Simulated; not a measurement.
Geometry relaxation, with input and output: CuO (part 1 of 2)

The run: geometry relaxation of CuO (2 atoms in the cell). Method and program: DFT PBE, scalar-relativistic, plane waves, PAW, spin-polarised.

The structure was made by a generator, so it may or may not be a known phase. Figures and captions count atoms from 1; the log counts them from 0 in places.

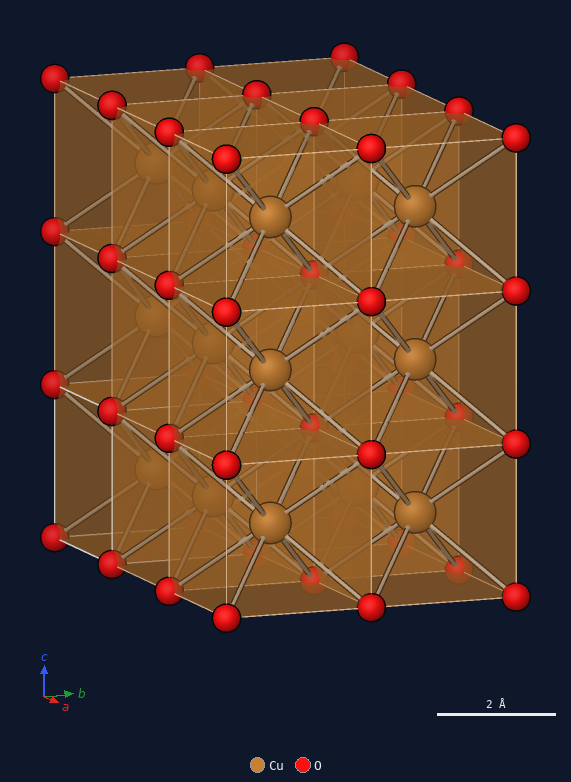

The structure as given in the input (polyhedral view of the cell of the calculation, repeated 3 × 2 × 3, seen slightly off an axis; polyhedra are completed across the faces of the cell). An atom can appear more than once, as a periodic image.

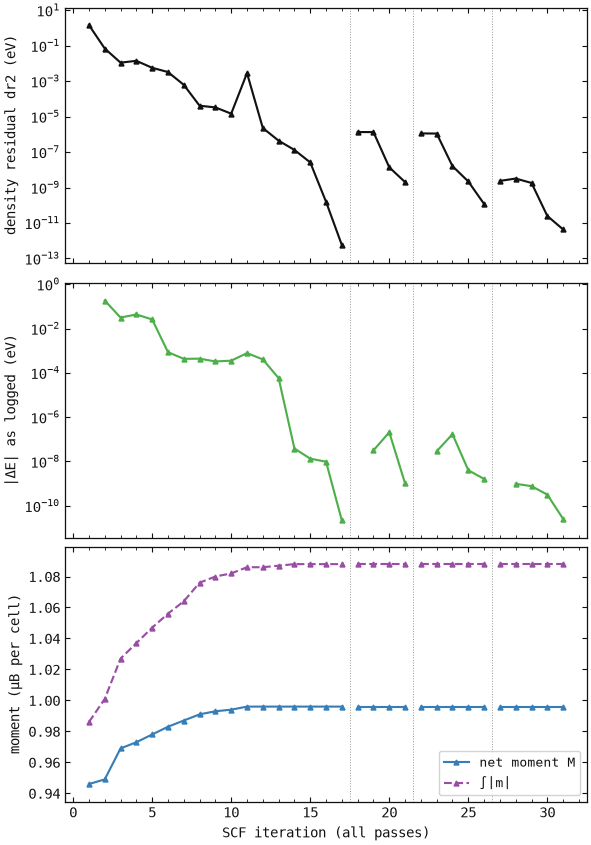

Convergence of the self-consistent field: density residual dr2, size of the energy change and magnetic moment against the SCF iteration. The dotted lines part the SCF passes of the relaxation: geometry steps, rejected trials and re-solves on a re-selected basis. The passes take 17, 4, 5 and 5 iterations. The net moment stays at 1.0 μB per cell.

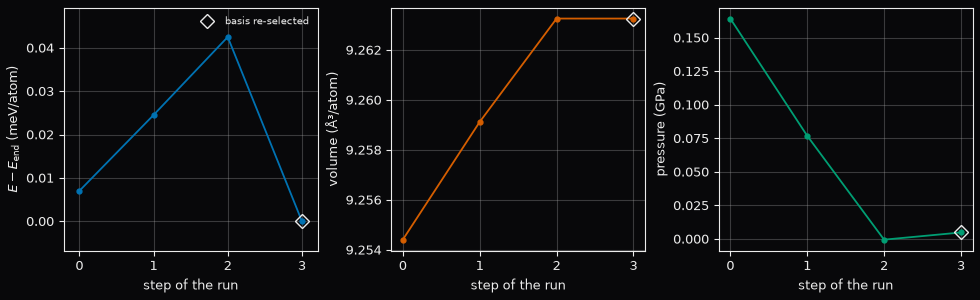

Progress of the relaxation, step by step (the first geometry is step 0 here and step 1 in the log). Over 2 geometry steps the energy rises by next to nothing (0.0 meV per atom). All forces vanish by symmetry, so only the cell relaxes. Pressure: 0.16 GPa at the start and 0.00 GPa at the end. The atoms keep their places relative to the cell (all moves are under 0.005 Å). The volume changes by +0.1 %, with a = b = c 2.645 → 2.646 Å (0.0 %). The space group stays Pm-3m (No. 221). A last SCF at the same geometry on a re-selected plane-wave basis shifts the energy by next to nothing (0.0 meV per atom).

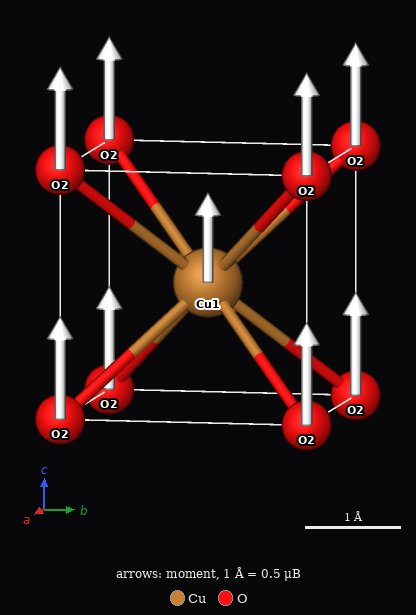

Magnetic moments of the sites as white arrows (ball-and-stick view of the cell of the calculation, seen slightly off an axis; atoms are numbered from 1 in the order of the input); small moments hardly show. The run is collinear, so the axis drawn is arbitrary. Site moments: O2 (0.55 μB); Cu1 (0.48 μB). They are counted near the atoms and needn't add up to the moment of the cell.

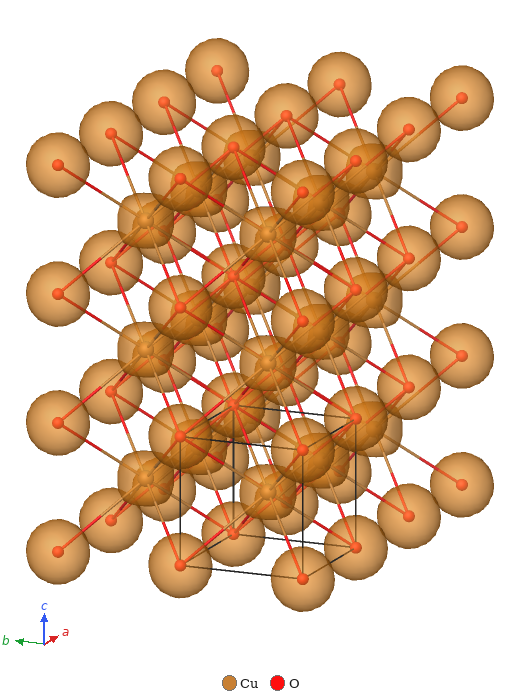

Isosurface of the spin density (up minus down) at +0.15 e/Å³ (orange), seen at an oblique angle. Sticks mark near contacts. The outline is the cell set on symmetry axes. The cell of the calculation (2 atoms) carries 1.0 μB net. The plotted fields are those of the smooth pseudo-waves, so they aren't physical inside the PAW spheres.

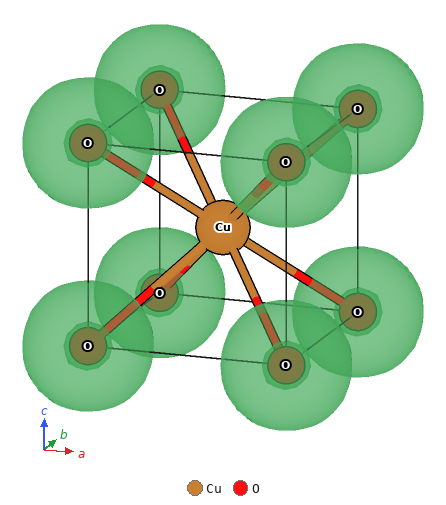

Isosurface of the ELF at 0.65 (green), seen slightly off an axis. Only the valence region is drawn (cores and ρ < 0.01 e/Å³ removed). Sticks mark near contacts. The outline is the cell set on symmetry axes. Profiles from the grid: Cu–O (2.29 Å): the ELF is about 0.15 at the midpoint; a polar contact without a shared pair, in a metal.

The input that produced these results follows, with the program's output.

## Input
```yaml
crystal:
  lattice:
    - [2.645206484, 0.0, 0.0]
    - [0.0, 2.645206484, 0.0]
    - [0.0, 0.0, 2.645206484]
  atoms:
    - { symbol: Cu, position: [0.5, 0.5, 0.5], spin: 0.52 }
    - { symbol: O, position: [0.0, 0.0, 0.0], spin: 0.6 }
basis:
  ecutwfc: 420
kpoints:
  mp_grid: { grid: [20, 20, 20] }
hamiltonian:
  xc: pbe
scf:
  occupations: { method: gaussian, width: 0.1 }
output:
  forces: true
  stress: true
  eigenvalues: true
  populations: true
  write_density: true
  write_potential: true
  elf: true
  volumetric_format: npy
magnetization:
  spin_polarized: true
relax:
  adjacent_minimum: "off"
  f_tol: 0.01
  max_steps: 80
  cell: { stress_tol: 0.05 }
```

Run as:
```bash
dft run input.yaml --threads 1 --pin off --max-ram 2560MiB --backend cpu --events-out ev --progress --plain --runs-dir out
```

## Log
```
Engine: dft, x86_64-unknown-linux-gnu
Pseudopotentials: kind: paw
Pseudopotential: Cu, paw, valence charge 19, recommended cutoff 420 eV (normal), Cu.paw
Pseudopotential: O, paw, valence charge 6, recommended cutoff 420 eV (normal), O.paw
Functional definition: PBE
  parameter kappa = 0.804
  parameter beta = 0.06672455060314922
  exchange = pbe_x(kappa = kappa, mu = beta*pi^2/3)
  correlation = pbe_c(beta = beta)
Crystal: 2 atoms, lattice volume = 18.509 Å³
Basis set: ecut = 420 eV, 365 PW (Γ), exchange–correlation on 36×36×36 points (8 copies of the dense FFT grid, shifted against one another)
Bands: 18, of which v1, the nominal top of the filled ones, is band 13 counted from 1 (12 counted from 0)
Symmetry: 48 space group operations
Space group: Pm-3m (ITA 221), of the structure as read, at distance tolerance 2.6e-5 Å
Magnetic group: BNS 221.92 (UNI 1594), of the structure as read, at distance tolerance 2.6e-5 Å
k-points: 286 of 8000
Non-local potential: Cu, projectors of the file, l = 0: 3, l = 1: 2, l = 2: 3, l = 3: 1
Non-local potential: O, projectors of the file, l = 0: 2, l = 1: 2, l = 2: 1
PAW form: soft (Blöchl's): semilocal exchange-correlation on the pseudo side does not see the compensation charge
PAW one-centre angular grid: Cu, 590 points (default); XC on 64 Gauss nodes
PAW one-centre angular grid: O, 110 points (default); XC on 64 Gauss nodes
Initial density: superposition of atomic densities (chi_scale 0.1, normalization cell, long waves kept (reshape's long-wave potential 0.00 eV rms))
Starting moments: Σ|m| = 1.12 μB on 2 of 2 sites
Initial wavefunctions: pseudopotential atomic-orbital guess
Functional: x = pbe(κ = 0.804, μ = 0.2195149727645171), c = pbe(β = 0.06672455060314922)
SCF iter   1: F=—  HF=-7190.127577 eV  |F-HF|=—  |Δ(HF+E_count)|=         —  Δρ=7.37e-2 (↑3.07e-2 ↓7.37e-2)  dr2=1.46e0  dr2_m=9.93e-2  M=0.946 μB ∫|m|=0.986 μB  β_m=0.30  ethr=3.10e-3  ⟨swp⟩=4.8  Hψ=42363  notcnv=0
preconditioner: auto → none  [metal: Δε(μ)=0.001 eV  Ē_g=16.696 eV  σ=0.100 eV  W_gap=0.01  n_scr=6 (ndim 8)  ℏωp=35.6 eV  f_vac=0.000  D(μ)=0.84/eV (n_scr^D=6)  sad-step TF]
SCF iter   2: F=—  HF=-7189.944316 eV  |F-HF|=—  |Δ(HF+E_count)|=   1.83e-1  Δρ=2.61e-2 (↑1.34e-2 ↓2.61e-2)  dr2=6.97e-2  dr2_m=1.39e-2  M=0.949 μB ∫|m|=1.001 μB  β_m=0.30  ethr=3.10e-3  ⟨swp⟩=2.2  Hψ=18222  notcnv=0  defer=651
SCF iter   3: F=—  HF=-7189.975628 eV  |F-HF|=—  |Δ(HF+E_count)|=   3.13e-2  Δρ=1.37e-2 (↑8.34e-3 ↓1.37e-2)  dr2=1.11e-2  dr2_m=7.47e-3  M=0.969 μB ∫|m|=1.027 μB  β_m=0.30  ethr=2.79e-4  ⟨swp⟩=2.0  Hψ=19512  notcnv=0  defer=636
SCF iter   4: F=—  HF=-7190.018843 eV  |F-HF|=—  |Δ(HF+E_count)|=   4.32e-2  Δρ=1.33e-2 (↑5.07e-3 ↓1.33e-2)  dr2=1.41e-2  dr2_m=9.52e-3  M=0.973 μB ∫|m|=1.037 μB  β_m=0.30  ethr=4.43e-5  ⟨swp⟩=2.0  Hψ=15044  notcnv=0  defer=636
SCF iter   5: F=—  HF=-7190.044494 eV  |F-HF|=—  |Δ(HF+E_count)|=   2.57e-2  Δρ=9.47e-3 (↑3.87e-3 ↓9.47e-3)  dr2=5.69e-3  dr2_m=7.24e-3  M=0.978 μB ∫|m|=1.047 μB  β_m=0.30  ethr=4.43e-5  ⟨swp⟩=2.0  Hψ=16223  notcnv=0  defer=643
SCF iter   6: F=—  HF=-7190.045352 eV  |F-HF|=—  |Δ(HF+E_count)|=   8.58e-4  Δρ=7.18e-3 (↑3.63e-3 ↓7.18e-3)  dr2=3.28e-3  dr2_m=4.61e-3  M=0.983 μB ∫|m|=1.056 μB  β_m=0.30  ethr=2.28e-5  ⟨swp⟩=1.0  Hψ=10227  notcnv=0  defer=643
SCF iter   7: F=—  HF=-7190.045781 eV  |F-HF|=—  |Δ(HF+E_count)|=   4.29e-4  Δρ=4.16e-3 (↑4.16e-3 ↓2.88e-3)  dr2=6.22e-4  dr2_m=1.97e-3  M=0.987 μB ∫|m|=1.064 μB  β_m=1.00  ethr=1.31e-5  ⟨swp⟩=1.4  Hψ=10518  notcnv=0  defer=645
SCF iter   8: F=—  HF=-7190.046217 eV  |F-HF|=—  |Δ(HF+E_count)|=   4.36e-4  Δρ=1.28e-3 (↑1.28e-3 ↓8.23e-4)  dr2=4.13e-5  dr2_m=1.81e-4  M=0.991 μB ∫|m|=1.076 μB  β_m=1.00  ethr=2.49e-6  ⟨swp⟩=2.3  Hψ=17500  notcnv=0  defer=638
SCF iter   9: F=—  HF=-7190.046545 eV  |F-HF|=—  |Δ(HF+E_count)|=   3.27e-4  Δρ=5.35e-4 (↑5.35e-4 ↓3.07e-4)  dr2=3.31e-5  dr2_m=2.04e-5  M=0.993 μB ∫|m|=1.080 μB  β_m=0.30  ethr=1.65e-7  ⟨swp⟩=2.0  Hψ=14241  notcnv=0  defer=637
Mixer restart at iter 9: flushing history
spin-set hold released at iteration 9 (site moments contracting): the magnetisation degrees of freedom join the quasi-Newton model from the next iteration; the mixer history was flushed
SCF iter  10: F=—  HF=-7190.046900 eV  |F-HF|=—  |Δ(HF+E_count)|=   3.55e-4  Δρ=5.11e-4 (↑4.67e-4 ↓5.11e-4)  dr2=1.47e-5  dr2_m=3.73e-5  M=0.994 μB ∫|m|=1.082 μB  β_m=0.65  ethr=1.32e-7  ⟨swp⟩=2.2  Hψ=15218  notcnv=0  defer=637
SCF iter  11: F=—  HF=-7190.047677 eV  |F-HF|=—  |Δ(HF+E_count)|=   7.77e-4  Δρ=3.26e-3 (↑1.17e-3 ↓3.26e-3)  dr2=2.85e-3  dr2_m=1.97e-4  M=0.996 μB ∫|m|=1.086 μB  β_m=0.34  ethr=5.88e-8  ⟨swp⟩=2.4  Hψ=17608  notcnv=0  defer=637  recentre
SCF iter  12: F=—  HF=-7190.047271 eV  |F-HF|=—  |Δ(HF+E_count)|=   4.05e-4  Δρ=3.19e-4 (↑2.48e-4 ↓3.19e-4)  dr2=2.28e-6  dr2_m=1.33e-5  M=0.996 μB ∫|m|=1.086 μB  β_m=0.57  ethr=5.88e-8  ⟨swp⟩=2.2  Hψ=17952  notcnv=0  defer=634
SCF iter  13: F=—  HF=-7190.047329 eV  |F-HF|=—  |Δ(HF+E_count)|=   5.79e-5  Δρ=8.34e-5 (↑8.34e-5 ↓1.97e-5)  dr2=4.40e-7  dr2_m=4.25e-7  M=0.996 μB ∫|m|=1.087 μB  β_m=0.52  ethr=9.13e-9  ⟨swp⟩=2.0  Hψ=16491  notcnv=0  defer=633
SCF iter  14: F=—  HF=-7190.047329 eV  |F-HF|=—  |Δ(HF+E_count)|=   3.85e-8  Δρ=3.21e-5 (↑6.71e-6 ↓3.21e-5)  dr2=1.32e-7  dr2_m=5.15e-8  M=0.996 μB ∫|m|=1.088 μB  β_m=0.46  ethr=1.76e-9  ⟨swp⟩=2.1  Hψ=15921  notcnv=0  defer=633
SCF iter  15: F=—  HF=-7190.047329 eV  |F-HF|=—  |Δ(HF+E_count)|=   1.34e-8  Δρ=1.75e-5 (↑9.02e-6 ↓1.75e-5)  dr2=2.61e-8  dr2_m=2.61e-8  M=0.996 μB ∫|m|=1.088 μB  β_m=0.73  ethr=4.00e-10  ⟨swp⟩=10.4  Hψ=58023  notcnv=0
iter 16 did not close the SCF: its close was put off until two iterations running show no level that it waits for move by more than its bar (scf_convergence_deferred on its scf_iter line)
SCF iter  16: F=-7190.047329 eV  HF=-7190.047329 eV  |F-HF|=8.55e-11  |Δ(HF+E_count)|=   9.78e-9  Δρ=1.62e-6 (↑1.62e-6 ↓1.61e-6)  dr2=1.57e-10  dr2_m=3.93e-10  M=0.996 μB ∫|m|=1.088 μB  β_m=0.80  ethr=1.04e-10  ⟨swp⟩=6.4  Hψ=49052  notcnv=0
SCF iter  17: F=-7190.047329 eV  HF=-7190.047329 eV  |F-HF|=9.09e-13  |Δ(HF+E_count)|=  2.18e-11  Δρ=1.17e-7 (↑7.29e-8 ↓1.17e-7)  dr2=5.70e-13  dr2_m=1.35e-12  M=0.996 μB ∫|m|=1.088 μB  ethr=1.00e-12  ⟨swp⟩=3.6  Hψ=40162  notcnv=0
SCF 1 converged in 17 iterations: F = -7190.047329 eV  dr2 = 5.70e-13
  greatest PAW one-centre occupation: 1.000 electrons in one spin orbital (limit 2), on the Cu atom at site 0 (counted from 0), in its partial waves of l = 0
relax step   1: F+E_penalty+E_count = -7190.04732912 eV  Δ(F+E_penalty+E_count) = +0.000e0 eV  max|allowed force component| = 5.095e-29 eV/Å  Δτ_max = 0.0000 Å  P = +0.164 GPa  Ω = 18.509 Å³  (17 SCF iters, accepted)
```

Timing: a run of the PBE cell relaxation behind this (2 atoms in its input) took 73 s of wall time on one thread of Intel Xeon Platinum 8259CL (Skylake/Cascade Lake), with a peak memory of 0.51 GiB. The host was shared, so the time is rough. The program was a development build.
